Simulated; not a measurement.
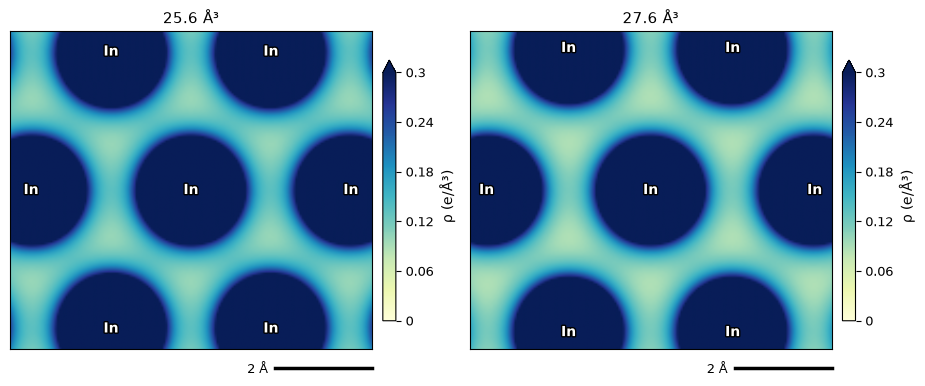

In. The valence electron density of cells scaled evenly to different volumes (given per atom above each panel), on the (001) plane of each (indices in the axes of the cell below), at one length scale and on one colour scale.

A generated structure, not necessarily the stable one.

All numbers below come from an electronic-structure code, DFT, PBEsol, plane waves (420 eV) with PAW, scalar-relativistic.

Core electrons are frozen (PAW), and the valence fields are smoothed inside the atomic spheres.

The largest cell:

```
CELL_PARAMETERS angstrom
3.39963 0.00000 0.00000
-1.69981 2.94416 0.00000
0.00000 0.00000 11.03780
ATOMIC_POSITIONS crystal
In 0.00000 0.00000 0.00000
In 0.00000 0.00000 0.50000
In 0.33333 0.66667 0.25000
In 0.66667 0.33333 0.75000
```

| volume (Å³/atom) | In–In contact in the plane (Å) | ρ at its midpoint (e/Å³) | 
| --- | --- | --- |
| 25.57 | 3.314 | 0.134 | 
| 26.60 | 3.357 | ? | 
| 27.62 | 3.400 | 0.118 | 

What values belong in the row with question marks?

Over the known rows ln ρ falls by 1.48 per Å of In–In distance (the line through the two), which gives 0.126 e/Å³ at 3.357 Å; the calculation gives 0.125 e/Å³.

Timing: 3 timed runs behind this (inputs of 4 atoms) needed 5.8 to 8.4 s of wall time each, on 2 threads of Arm Neoverse V2. Launch command: `dft run input.yaml --threads 2 --pin off --max-ram 5120MiB --backend cpu --events-out ev --progress --plain --runs-dir out`. The hosts were shared with other jobs. The program was a development build.
